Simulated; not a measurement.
A series of calculations on Si$_{96}$C$_{97}$

Part 1: Relaxation

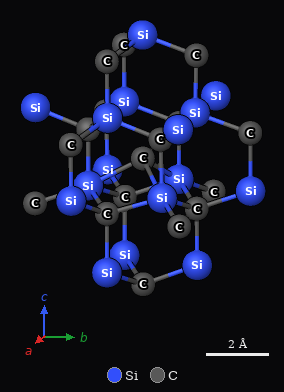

A defect cell of composition Si₉₆C₉₇ (cell charge +1), before the relaxation. Style: ball-and-stick. Shown: the atoms within 4.2 Å of the atom that moves most (axes of the cell of the calculation (origin shifted)), slightly off an axis.

All numbers below come from DFT, PBEsol, PAW, plane waves.

Set-up: plane-wave cutoff 420 eV; k-point mesh 1 × 1 × 1; mesh shifted by (0.25, 0.25, 0.25); collinear spin; atoms relaxed in a fixed cell; force threshold 0.03 eV/Å; at most 80 steps.

```
Si C
1.0
    12.31227    0.00000    0.00000
     0.00000   15.99411    0.00000
     0.00000    0.00000   10.07595
Si C
96 97
Cartesian
  12.3119 15.9797 5.0792
  3.1012 0.0033 5.0246
  1.5073 2.7162 4.9984
  12.3107 5.3396 5.0343
  6.1289 0.0155 5.0601
  4.6219 2.6635 5.0374
  3.1183 5.3386 5.0346
  1.5381 7.9949 5.0362
  12.2930 10.6610 5.0366
  9.2255 15.9927 5.0022
  7.6694 2.6797 5.0229
  6.1459 5.3519 5.0285
  4.5996 7.9851 5.0372
  3.0838 10.7096 5.0538
  1.5453 13.3323 5.0421
  10.7567 2.6153 5.0223
  9.2561 5.3596 5.0111
  7.6868 8.0285 5.0494
  6.1716 10.6245 5.0433
  4.6336 13.3182 5.0558
  10.7940 7.9862 5.0587
  9.2568 10.6694 5.0431
  7.6790 13.3249 4.9911
  10.7686 13.3241 5.0027
  0.0007 1.7936 2.5129
  3.0286 1.7713 2.5319
  1.5741 4.4231 2.4853
  0.0359 7.1283 2.4992
  6.1416 1.7561 2.5053
  4.6183 4.4385 2.5190
  3.1038 7.1453 2.5005
  1.4897 9.7667 2.5599
  0.0112 12.4191 2.5365
  9.2286 1.7821 2.4813
  7.6892 4.4623 2.5490
  6.1558 7.0985 2.5185
  4.5836 9.7756 2.5401
  3.0928 12.4872 2.4913
  1.5224 15.1030 2.5430
  10.8085 4.4410 2.5286
  9.2092 7.1227 2.5568
  7.7082 9.8350 2.4760
  6.1286 12.4499 2.5201
  4.6524 15.0907 2.4933
  10.7829 9.7012 2.4976
  9.2225 12.4416 2.5138
  7.7334 15.0910 2.5341
  10.7834 15.0775 2.5023
  1.5664 0.8743 7.5415
  12.2854 3.5648 7.5488
  4.5937 0.9159 7.5475
  3.0634 3.5651 7.5123
  1.4937 6.2033 7.5727
  12.2915 8.8976 7.5275
  7.7093 0.8827 7.5296
  6.1111 3.5092 7.5735
  4.6226 6.2040 7.5546
  3.1028 8.8521 7.5360
  1.5569 11.5685 7.5659
  12.2928 14.1995 7.5652
  10.7580 0.8982 7.5930
  9.2520 3.5374 7.5018
  7.6850 6.2349 7.5449
  6.1745 8.8928 7.5486
  4.6180 11.5430 7.5527
  3.0467 14.2392 7.5554
  10.7666 6.2230 7.5736
  9.2109 8.9002 7.5586
  7.6804 11.5343 7.5764
  6.1587 14.1927 7.5553
  10.7870 11.5869 7.5736
  9.2655 14.2175 7.5205
  12.3103 15.9785 0.0062
  3.0630 15.9907 10.0519
  1.5136 2.6660 0.0162
  12.2755 5.3340 0.0253
  6.1748 0.0120 0.0259
  4.6661 2.6516 10.0631
  3.0570 5.3195 0.0013
  1.5212 8.0035 10.0483
  12.2929 10.6635 10.0447
  9.2020 15.9620 0.0073
  7.6991 2.6755 0.0129
  6.1754 5.2734 0.0077
  4.6396 8.0004 10.0633
  3.0600 10.6805 0.0048
  1.5478 13.3370 0.0112
  10.7588 2.6811 10.0609
  9.2042 5.3140 0.0457
  7.7108 8.0128 10.0378
  6.1494 10.6918 0.0203
  4.6283 13.3027 0.0272
  10.7611 7.9918 0.0016
  9.2697 10.6809 10.0748
  7.7093 13.2991 10.0505
  10.7949 13.3316 10.0539
  0.0118 0.0064 1.8942
  3.0834 15.9896 1.8402
  1.5459 2.6683 1.8834
  0.0045 5.3203 1.8805
  6.1358 15.9826 1.8530
  4.6364 2.6781 1.8840
  3.1106 5.3437 1.8633
  1.5392 8.0461 1.9030
  12.3047 10.6763 1.8596
  9.2293 0.0010 1.8717
  7.6894 2.6461 1.8852
  6.1290 5.3311 1.8679
  4.5886 7.9981 1.9074
  3.0961 10.6380 1.8999
  1.5421 13.2914 1.9068
  10.7896 2.6452 1.9201
  9.2134 5.3100 1.9125
  7.6752 8.0050 1.8982
  6.1518 10.6725 1.8873
  4.6245 13.3190 1.8943
  10.7859 8.0125 1.8643
  9.2422 10.7018 1.8515
  7.7083 13.3250 1.8983
  10.7698 13.3342 1.9014
  0.0261 0.0289 6.9451
  3.0687 0.0595 6.9355
  1.5650 2.6250 6.9451
  12.3061 5.3300 6.9141
  6.1335 0.0022 6.9533
  4.6110 2.6635 6.9356
  3.0819 5.3322 6.9222
  1.5692 8.0381 6.9493
  0.0123 10.6761 6.9523
  9.2285 15.9639 6.9119
  7.6945 2.6544 6.9288
  6.1582 5.3245 6.9406
  4.6155 7.9726 6.9208
  3.0885 10.6557 6.9500
  1.5224 13.3241 6.8811
  10.7777 2.6634 6.9216
  9.2268 5.3221 6.9097
  7.6939 8.0082 6.9197
  6.1444 10.6651 6.9336
  4.5723 13.3373 6.9303
  10.7729 7.9956 6.9244
  9.2652 10.6716 6.9236
  7.6648 13.3622 6.9361
  10.7608 13.3256 6.9219
  12.3115 1.7506 4.4572
  3.0944 1.7965 4.3772
  1.5457 4.4452 4.3694
  0.0152 7.1142 4.3924
  6.1526 1.7764 4.3931
  4.6439 4.4613 4.3932
  3.0589 7.0747 4.4138
  1.5307 9.7691 4.3947
  12.2823 12.4123 4.4216
  9.2312 1.7625 4.4127
  7.6949 4.4485 4.4023
  6.1592 7.0916 4.3810
  4.6228 9.7953 4.4059
  3.1090 12.4614 4.4239
  1.5531 15.1163 4.3936
  10.8010 4.4421 4.4401
  9.2211 7.1092 4.4132
  7.7067 9.7808 4.4113
  6.1468 12.4432 4.4382
  4.6220 15.0694 4.4226
  10.7649 9.7468 4.4138
  9.2076 12.4048 4.4097
  7.7222 15.0941 4.4197
  10.7662 15.1019 4.4218
  1.5062 0.8642 9.4728
  0.0087 3.5821 9.4225
  4.6109 0.8823 9.4860
  3.0850 3.5715 9.4972
  1.5235 6.2203 9.4804
  12.2763 8.9245 9.4370
  7.7082 0.9208 9.4389
  6.1566 3.5540 9.4298
  4.6351 6.2622 9.4455
  3.0899 8.9027 9.4522
  1.5447 11.5362 9.4510
  0.0025 14.1704 9.4630
  10.7883 0.8823 9.4343
  9.2100 3.5727 9.4896
  7.6975 6.2053 9.4597
  6.1785 8.9109 9.4141
  4.6260 11.5332 9.4025
  3.0832 14.2098 9.4364
  10.7888 6.2457 9.4860
  9.2183 8.8901 9.4755
  7.6956 11.5275 9.4326
  6.1435 14.2014 9.4373
  10.7918 11.5275 9.4028
  9.2232 14.1927 9.4304
  6.1762 8.9017 3.4809
```

### What does the optimiser find from here?

The largest move is that of C193, 0.62 Å roughly along [0 1 1]. Largest moves by element: C 0.62 Å, Si 0.27 Å. The lattice vectors keep their values. Some distances before and after: Si36–C193 2.044 → 2.618 Å, C157–C193 2.017 → 1.576 Å, C156–C193 2.022 → 2.441 Å, C162–C193 1.995 → 1.577 Å. Bond angles that change, for instance: C110–Si37–C193 172.9° → 151.3°, C114–Si42–C193 72.6° → 93.0°, C118–Si42–C193 170.1° → 151.3°. Over 6 accepted moves (7 points after the start) the energy falls by 4.959 eV per cell of the calculation. Largest force component: 2.4 eV/Å at the start, 0.029 eV/Å at the end. The line search rejected the trial step at point 6 of the run, counted from 0.

Step by step:

| step | E − E(0), meV/atom | largest force component, eV/Å | note |
| --- | --- | --- | --- |
| 0 | 0.00 | 2.3620 |  |
| 1 | -14.10 | 1.9870 |  |
| 2 | -21.89 | 1.9500 |  |
| 3 | -24.79 | 1.0240 |  |
| 4 | -25.57 | 0.3773 |  |
| 5 | -25.64 | 0.1938 |  |
| 6 | -25.61 | 0.2735 | rejected |
| 7 | -25.69 | 0.0289 |  |

After the run, drawn alike:

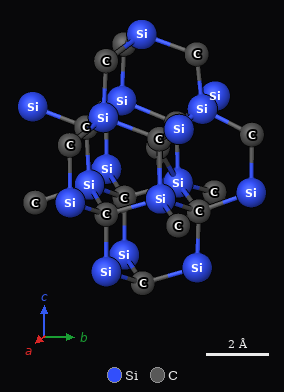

Limits of the set-up: the cell is charged, on a uniform background, and energies carry no finite-size correction.

Part 2: Relaxation

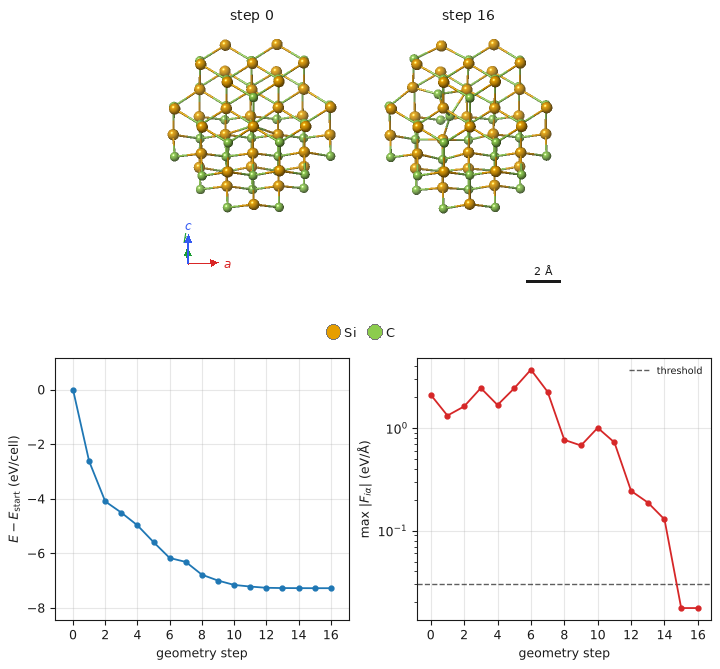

First and last geometry of a relaxation of a defect cell of composition Si₉₆C₉₇ (cell charge −2), with the history of the run. Style: ball-and-stick. Shown: the atoms within 5.8 Å of the atom that moves most (axes of the cell of the calculation (origin shifted)), from a free direction.

Level of theory: DFT, PBEsol, PAW, plane waves. (plane-wave cutoff 420 eV; k-point mesh 1 × 1 × 1; mesh shifted by (0.25, 0.25, 0.25); no spin polarisation; atoms relaxed in a fixed cell; force threshold 0.03 eV/Å; at most 80 steps)

**Did the run converge, and what did it change?**

It converged. Over 16 geometry steps the energy falls by 7.279 eV per cell of the calculation. The largest force component goes from 2.1 to 0.018 eV/Å. The largest move is that of a C atom, 1.29 Å along [−2 1 1]. Largest moves by element: C 1.29 Å, Si 0.33 Å. The lattice vectors keep their values. Near-neighbour distances that change, for instance: C–Si 1.866 → 2.896 Å, C–Si 2.346 → 3.230 Å, C–Si 2.044 → 2.892 Å, C–Si 2.056 → 2.903 Å. New near contacts form, among them: C–C (2.02 → 1.48 Å), C–Si (2.33 → 1.93 Å), C–Si (2.40 → 1.90 Å). Near contacts open, among them: C–Si (1.87 → 2.90 Å), C–Si (2.04 → 2.89 Å), C–Si (2.06 → 2.90 Å). Among the angles between lasting bonds that change: C–Si–C 172.9° → 119.1°, C–Si–C 73.7° → 96.5°, C–Si–C 108.5° → 129.4°.

Limits of the set-up: the cell is charged, on a uniform background, and energies carry no finite-size correction.

Part 3: Defect

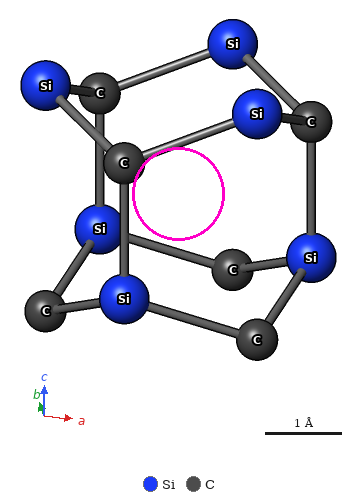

Perfect SiC. The picture is a ball-and-stick view of the atoms within 3.3 Å of one point, seen from a free direction.

Computed with an electronic-structure code, DFT, PBEsol, PAW, plane waves. Set-up: plane-wave cutoff 420 eV; k-point mesh 1 × 1 × 1; mesh shifted by (0.25, 0.25, 0.25); collinear spin. Fermi-Dirac smearing of 0.01 eV. A uniform background neutralises the charged cell. The axes drawn are those of the host's conventional cell.

An extra carbon atom is put between the host's atoms (an interstitial) at the ringed place, in charge state +1. The supercell has 192 sites, and the atoms are relaxed at the host's cell.

How do the neighbours respond?

Answer. The C atom starts at a place that has, in the undisturbed host, about 6 C at 2.01 to 2.38 Å, 6 Si at 2.01 to 2.37 Å around it and ends with 2 C at 1.58 Å. Of the host's atoms, a silicon atom moves furthest from its site, by 0.24 Å. The C atom itself moves about 0.63 Å from where it was put, the exact value depending on how a shift of the host is counted. The cell's net moment is 1.00 μB.

The relaxed defect, seen from the same direction:

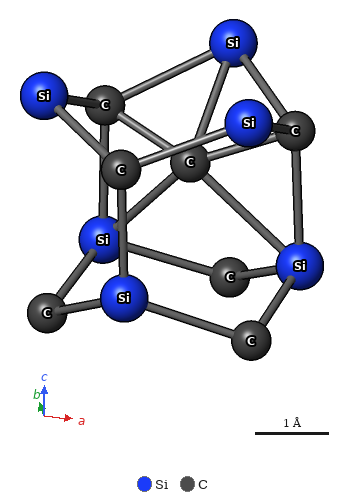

Limits of the set-up: the cell is charged, on a uniform background, and energies carry no finite-size correction.

Part 4: Defect

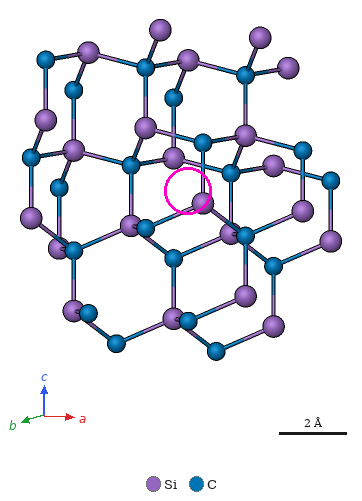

Perfect SiC. A ball-and-stick model of the atoms within 5.4 Å of one point, in a slice 5.0 Å thick across the line of sight, seen from a free direction.

All numbers below come from an electronic-structure code, DFT, PBEsol, PAW, plane waves. Settings: plane-wave cutoff 420 eV; k-point mesh 1 × 1 × 1; mesh shifted by (0.25, 0.25, 0.25); no spin polarisation. Fermi-Dirac smearing of 0.01 eV. The axes drawn are those of the host's conventional cell.

An extra carbon atom is put between the host's atoms (an interstitial) at the ringed place, in charge state 0. The supercell has 192 sites, and the atoms are relaxed at the host's cell.

**How do the neighbours respond?**

The C atom starts at a place that has, in the undisturbed host, about 6 C at 2.01 to 2.38 Å, 6 Si at 2.01 to 2.37 Å around it and ends with 1 C at 1.35 Å. Of the host's atoms, a carbon atom moves furthest from its site, by 0.66 Å. The C atom itself moves about 1.51 Å from where it was put, the exact value depending on how a shift of the host is counted.

The relaxed defect, seen from the same direction:

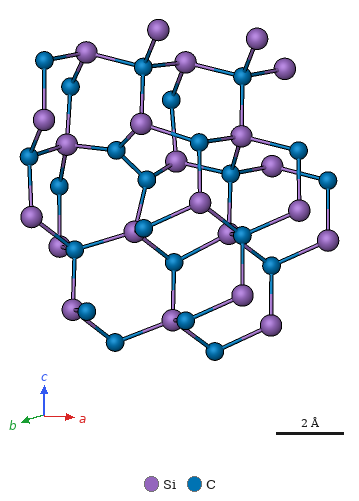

Cost: 3 timed runs behind this (PBEsol relaxation; inputs of 193 atoms) needed 16 to 42 s of wall time each, on one NVIDIA GB200 GPU, with 8 threads of Arm Neoverse V2. Launch command: `dft run in.yaml --threads 8 --pin off --max-ram 118750MiB --runs-dir r --events-out ev --progress --plain --backend cuda --devices 0, --max-vram 170GiB`. The machines were shared with other jobs. The program was a development build.
